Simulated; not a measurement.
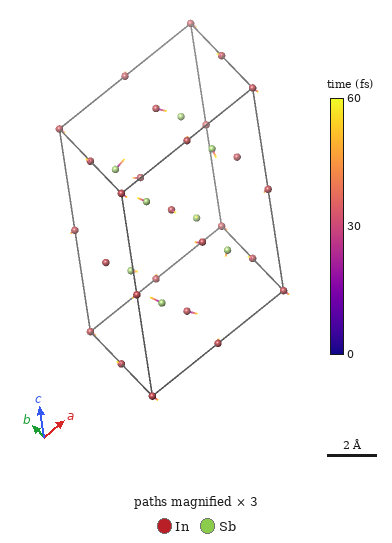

A Born-Oppenheimer molecular dynamics run of a 16-atom cell of InSb (built on the rocksalt type), 60 fs long. Lines trace each atom's path, coloured by time; spheres stand at the starting positions. The excursions are magnified 3 times. Seen slightly off an axis in the reduced simulation cell.

These are results of DFT, PBE, plane waves, PAW, not measurements. Set-up: plane-wave cutoff 420 eV; k-point mesh 2 × 2 × 2; Fermi-Dirac smearing 0.02 eV; Nosé-Hoover thermostat (NVT); set temperature 200 K; time step 1.5 fs.

Q: What do the traces tell about the motion?

A: In the second half of the run the atoms are, in the root-mean-square, this far from where they began (common drift taken out): Sb 0.10 Å, In 0.09 Å. The run lasts only 60 fs, too short to tell vibration from diffusion. Over the second half the temperature averages 261 K (spread ±7 K). That is still far from the set 200 K: the thermostat hasn't settled it within this run. The potential energy in the second half lies on average 8.1 meV per atom below the first frame. The conserved quantity stays between −0.0058 and 0 meV per atom of its start. A straight-line fit has a slope that amounts to −0.0065 meV per atom over 60 fs (under 0.1 % of the mean kinetic energy), its mean offset in the second half is under 0.1 %, and the ripple about the line is under 0.1 % of the kinetic energy's fluctuation. With a drift under 2 % and a ripple under 7 %, the integration is accurate.

The run took 2.7 min on 4 threads of Arm Neoverse V2, with other jobs on the host, peak memory 1.9 GiB.
